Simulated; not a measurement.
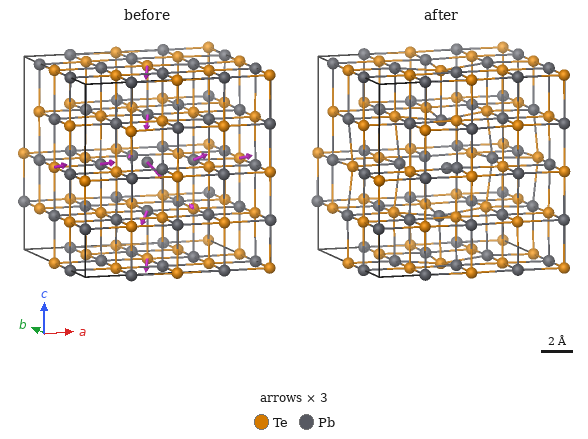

The structure of a defect cell of composition Te31Pb33 before (left) and after (right) a relaxation, at one scale. The purple arrows give the displacements, 3 times their true length.

Style: ball-and-stick. Shown: the cell of the calculation (origin shifted), slightly off an axis.

The calculation used an electronic-structure code, DFT, PBEsol, PAW, plane waves. Settings: plane-wave cutoff 420 eV; k-point mesh 1 × 1 × 1; mesh shifted by (0.25, 0.25, 0.25); collinear spin; atoms relaxed in a fixed cell; force threshold 0.03 eV/Å; at most 80 steps.

Describe what moved and what it gained.

Over 8 geometry steps the energy falls by 0.313 eV per cell of the calculation. The largest force component goes from 0.23 to 0.01 eV/Å. The atom that moves furthest is a Pb atom (0.56 Å along [1 0 −1]). Largest moves by element: Pb 0.56 Å, Te 0.33 Å. The cell doesn't change. Among the contacts that change: Pb–Te 3.170 → 3.278 Å, Pb–Te 3.275 → 3.172 Å, Pb–Te 3.250 → 3.150 Å, Pb–Te 3.233 → 3.314 Å. Bond angles that change, for instance: Pb–Te–Pb 90.0° → 105.8°, Te–Pb–Te 179.6° → 165.1°, Te–Pb–Te 179.2° → 165.1°. The program noted that the starting moments weren't kept. The run may lie on a higher electronic state than the lowest, so the end point isn't shown to be the ground-state structure.

Cost: the PBEsol relaxation behind this (64 atoms in its input) took 19 s of wall time on one NVIDIA GB200 GPU, with 8 threads of Arm Neoverse V2. The command was `dft run in.yaml --threads 8 --pin off --max-ram 118750MiB --runs-dir r --events-out ev --progress --plain --backend cuda --devices 0, --max-vram 170GiB`. The host was shared, so the time is rough. The program was a development build.
